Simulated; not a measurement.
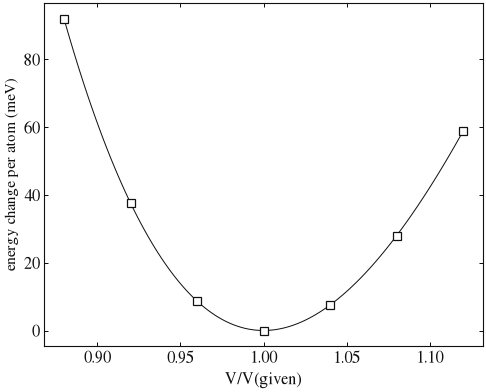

Plotted: energy change per atom against V/V(given).

How it was computed, with an electronic-structure code: plane-wave DFT, scalar-relativistic PAW made under PBE with cores redone for the functional, no dispersion; the given relaxed cell is scaled uniformly, energy at zero smearing counts from the unscaled cell, pressure at the given Fermi-Dirac smearing is positive in compression. Level: r2SCAN, no spin polarisation.

Q: For which of these solids was it computed?
A. Sr, Fm-3m (No. 225), 56.9 Å³/atom
B. Te, P3_121 (No. 152), 36.5 Å³/atom
C. Nb, Im-3m (No. 229), 18.0 Å³/atom

A: B, Te: energy change per atom from 0.00 meV to 91.94 meV, V0 36.47 Å³/atom, B0 44.3 GPa. The others give: Nb, energy change per atom from 0 meV to 174 meV, V0 18.02 Å³/atom, B0 175 GPa; Sr, energy change per atom from 0.00 meV to 34.32 meV, V0 56.75 Å³/atom, B0 11.8 GPa.

For Te, limits of the calculation: bonds stretch with the cell, so the curve is stiffer than the relaxed crystal.

Cost: 21 timed runs behind this (r2SCAN equation of state) took 8.2 to 16 s of wall time each (median 12 s), on 1 to 2 threads (processor not recorded). The program was a development build.
